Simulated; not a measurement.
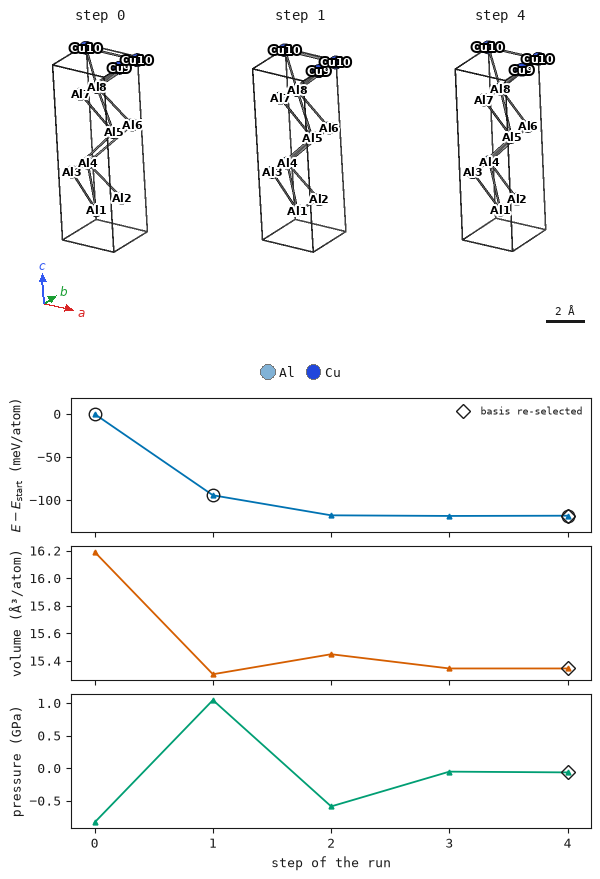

Frames of a relaxation of crystalline Al4Cu (a generated structure, set up in P1) (coarse preliminary run), marked on the history of the run. Style: ball-and-stick. Shown: the cell of the calculation, slightly off an axis.

Level of theory: DFT PBE, scalar-relativistic, plane waves, PAW.

Input
```yaml
crystal:
  lattice:
    - [0.0102584539, -2.9106139379, -0.0291354403]
    - [5.7303978978, -0.0205169078, -0.0746602357]
    - [-1.5636445562, 1.5587111031, 9.7435605728]
  atoms:
    - { symbol: Al, position: [0.5289066032, 0.2512228975, 0.1759663547] }
    - { symbol: Al, position: [0.658351404, 0.8180129997, 0.1898918216] }
    - { symbol: Al, position: [0.1961488299, 0.0941106553, 0.3917706577] }
    - { symbol: Al, position: [0.1617495763, 0.613320244, 0.3790586798] }
    - { symbol: Al, position: [0.8576670706, 0.3950525725, 0.6278982296] }
    - { symbol: Al, position: [0.8621845305, 0.9409664592, 0.6078301367] }
    - { symbol: Al, position: [0.3648432083, 0.225400311, 0.8328349063] }
    - { symbol: Al, position: [0.3884011848, 0.6812719413, 0.8184135742] }
    - { symbol: Cu, position: [0.9772096809, 0.4984708835, -0.0064402973] }
    - { symbol: Cu, position: [1.0045379115, 0.982171036, 0.9827759367] }
basis:
  ecutwfc: 420
kpoints:
  mp_grid: { grid: [8, 4, 8] }
hamiltonian:
  xc: pbe
scf:
  occupations: { method: gaussian, width: 0.2 }
  lower_state_search: "off"
output:
  forces: true
  stress: true
  eigenvalues: true
relax:
  adjacent_minimum: "off"
  f_tol: 0.025
  max_steps: 60
  cell: { stress_tol: 0.25 }
```

Command:
```bash
dft run input.yaml --threads 1 --pin off --max-ram 2560MiB --backend cpu --events-out ev --progress --plain --runs-dir out
```

What happens along the run?

Answer. Over 3 accepted moves (4 points after the start) the energy falls by 118 meV per atom. Largest force component: 1.4 eV/Å at the start, 0.024 eV/Å at the end. The pressure goes from −0.83 to −0.06 GPa. The SCF was repeated once at an unchanged geometry on a basis and grid sized afresh for the cell, which shifted the energy by 0.3 meV per atom at most. Al1 moves most relative to the cell: 0.30 Å along [3 2 0]. By element the largest moves are Al 0.30 Å, Cu 0.18 Å. The volume changes by −5.2 %, with a 2.911 → 2.839 Å (−2.5 %), b 5.731 → 5.683 Å (−0.8 %), c 9.991 → 9.722 Å (−2.7 %), α 99.8° → 98.4°, β 99.6° → 98.4°, γ 89.6° → 90.0°. Among the contacts that change: Al4–Al5 3.346 → 2.826 Å, Al1–Al2 3.249 → 2.841 Å, Al4–Al5 (another image) 3.214 → 2.825 Å, Al6–Al8 3.256 → 2.885 Å. The space group (tolerance 0.01 Å) goes from P1 (No. 1) to I4/mmm (No. 139). The run took 7.8 min on 1 thread of Intel(R) Xeon(R) Processor @ 2.70GHz, with other jobs on the host, peak memory 0.88 GiB. Energy changes below include the shifts from bases selected anew. From step 0 to 1: Al5 moves most (0.19 Å), volume −5.5 %, energy −94.3 meV per atom. From step 1 to 4: Al1 moves most (0.16 Å), volume +0.3 %, energy −23.7 meV per atom.

```csv
step,"E − E(0), meV/atom","largest force component, eV/Å","pressure, GPa","volume, Å³/atom",note
0,0.00,1.4266,-0.83,16.191,
1,-94.30,0.6207,1.05,15.303,
2,-117.59,0.0600,-0.59,15.448,
3,-118.31,0.0239,-0.05,15.345,
4,-118.03,0.0239,-0.06,15.345,"same geometry, new basis"
```
